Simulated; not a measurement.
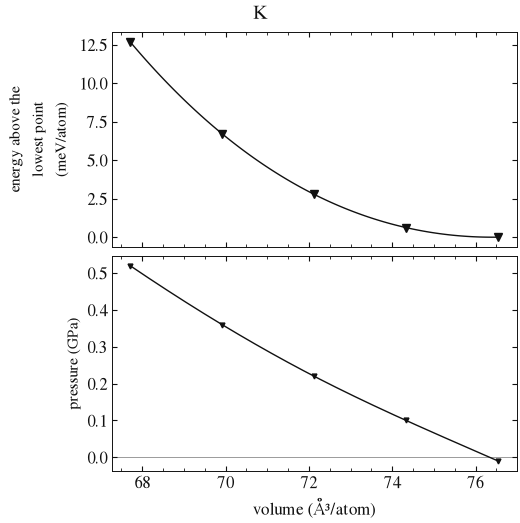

The plot gives the computed energy above the lowest point and pressure against volume for K, space group Im-3m (No. 229) (one of a set of cubic test structures, which need not be the stable phase).

How it was computed, with a development build: equation of state of a cubic crystal from periodic Kohn-Sham density functional theory without spin, third-order Birch-Murnaghan fit to the free energies; pressure corrected for the finite basis. Level: HSE06.

- structure type: bcc
- atoms in cell: 1
- space group number: 229
- lattice centring: body-centred primitive
- k mesh: 6×6×6
- occupation method: Fermi–Dirac
- occupation width: 0.1 eV
- wave cutoff: 700 eV
- datasets: hard PAW
- density tolerance: 1e-10 eV
- bands: 9
- density cutoff ratio: 4
- search for lower states: default
- exchange singularity: regularized

Give the values behind the plot as a table.

```
volume (Å³/atom)  energy above the lowest point (meV/atom)  pressure (GPa)
           67.71                                      12.7            0.52
           69.92                                       6.7            0.36
           72.13                                       2.8            0.22
           74.33                                       0.6            0.10
           76.54                                       0.0           -0.01
```

Note: modest k-mesh, values are not fully converged in k; pseudopotentials made with PBE, not this functional.
